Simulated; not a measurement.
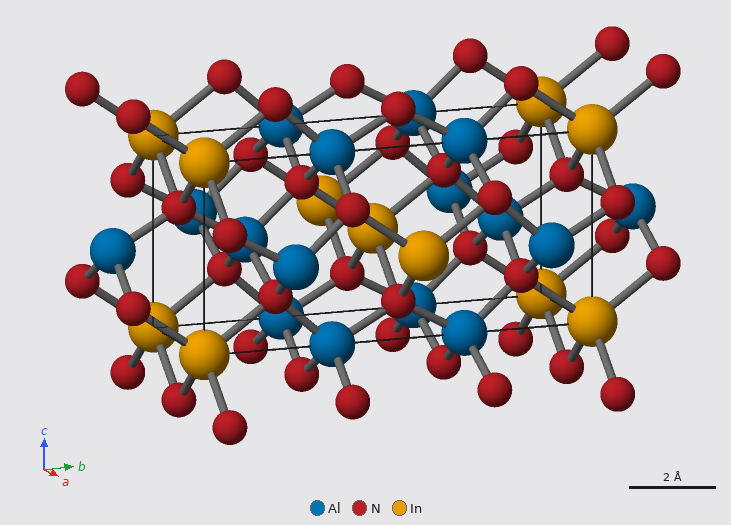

Ball-and-stick drawing of the structure, looking slightly off an axis. The frame is the conventional unit cell; atoms at its boundary are shown with their periodic copies. Bonded atoms from the next cells complete the picture.

Al2InN3, space group Imm2 (No. 44), a = 3.212 Å, b = 9.715 Å, c = 4.579 Å, α = 90.00°, β = 90.00°, γ = 90.00°. Provenance: a structure type filled with these elements by a generator (whether the compound takes this form wasn't checked). Earlier steps of the study may have refined or changed the cell and positions. It went into a calculation with the program.

This one geometry was computed with an electronic-structure code (DFT, plane waves, PAW) at five levels of theory: PBE with spin-orbit coupling, HSE06, PBE0, r2SCAN and PBE. It was relaxed beforehand with r2SCAN.

Q: Which level gives the highest pressure at this volume, and what does that say about its equilibrium volume?

A: Highest: PBE with spin-orbit coupling (4.3 GPa) and PBE (4.4 GPa), which points to the largest equilibrium volume. Lowest, with the smallest volume: HSE06 (-1.0 GPa) and PBE0 (-1.1 GPa). Levels within 0.5 GPa of each other can't be told apart.

Q: How does the band gap change with the level of theory?

A: PBE: a gap of 1.77 eV, indirect; PBE with spin-orbit coupling: a gap of 1.77 eV, indirect; r2SCAN: a gap of 2.19 eV, indirect; HSE06: a gap of 2.92 eV, indirect; PBE0: a gap of 3.62 eV, indirect.

Q: Collect the results in a table.

A:
| level | cutoff (eV) | k-mesh of the run's cell | gap (eV) | pressure (GPa) |
| --- | --- | --- | --- | --- |
| PBE with spin-orbit coupling | 420 | 10×10×10 | 1.77 | 4.3 |
| HSE06 | 420 | 6×6×6 | 2.92 | -1.0 |
| PBE0 | 420 | 6×6×6 | 3.62 | -1.1 |
| r2SCAN | 500 | 10×10×10 | 2.19 | 0.0 |
| PBE | 420 | 10×10×10 | 1.77 | 4.4 |

Gaps are taken on the k-mesh, the band path or extra points of each run.

Run times: 5 timed runs behind this (inputs of 6 atoms) took 14 s to 3.6 min of wall time each (median 95 s), on 2 threads of AMD EPYC 7R13 (Zen 3), plus one NVIDIA H100 GPU for 3 of the runs. Of these: PBE band structure, 14 s on 2 threads; r2SCAN single point, 26 s on 2 threads; PBE0 single point, 2.1 min on one NVIDIA H100 GPU, with 2 threads; HSE06 single point, 3.6 min on one NVIDIA H100 GPU, with 2 threads. Each time covers all that its run computed. The hosts were shared, and the program was a development build.
